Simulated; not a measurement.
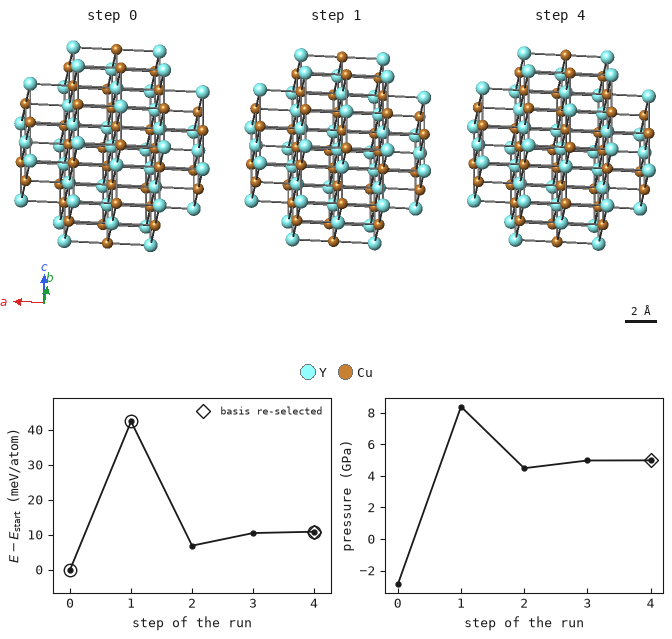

Frames of a relaxation of solid YCu (a generated structure, set up in Fm-3m), marked on the history of the run. A ball-and-stick model of the conventional cell (4 times the calculation's cell), seen from a free direction. Lengths and directions refer to the drawn axes.

The run lets cell and atoms move.

Level of theory: Kohn-Sham DFT of a periodic cell, PBEsol, built-in PAW.

Input file:
```yaml
crystal:
  lattice:
    - [0.0, 2.878, 2.878]
    - [2.878, 0.0, 2.878]
    - [2.878, 2.878, 0.0]
  atoms:
    - { symbol: "Y", position: [0.5, 0.5, 0.5] }
    - { symbol: Cu, position: [0.0, 0.0, 0.0] }
hamiltonian:
  xc: pbesol
  pseudopotentials: { kind: paw }
kpoints:
  mp_grid: { grid: [8, 8, 8] }
scf:
  occupations: { method: fermi_dirac, width: 0.05 }
output:
  forces: true
  stress: true
  eigenvalues: true
relax:
  f_tol: 0.01
  max_steps: 40
  cell: { stress_tol: 0.05, p_target: 5.0 }
```

Run as
```bash
dft run input.yaml --threads 2 --pin off --max-ram 5632MiB --backend cpu --events-out ev --progress --plain --runs-dir out
```

Describe the path.

Answer. The atoms keep their places relative to the cell (all moves are under 0.005 Å). Cell: a = b = c 5.756 → 5.543 Å (−3.7 %). Volume −10.7 %. Some distances before and after: Cu–Y 2.878 → 2.772 Å. The space group stays Fm-3m (No. 225). Over 3 accepted moves (4 points after the start) the energy rises by 10.8 meV per atom. With the target pressure of 5 GPa, the enthalpy E + pV changes by −68.6 meV per atom. All forces vanish by symmetry, so only the cell relaxes. The pressure goes from −2.88 to 4.98 GPa. The SCF was repeated once at an unchanged geometry on a basis and grid sized afresh for the cell, which shifted the energy by 0.4 meV per atom at most. The run took 3.5 s on 2 threads of Intel(R) Xeon(R) Platinum 8488C (Sapphire Rapids), with other jobs on the host, peak memory 0.41 GiB. From step 0 to 1: volume −13.9 %, energy +42.4 meV per atom. From step 1 to 4: volume +3.8 %, energy −31.5 meV per atom.
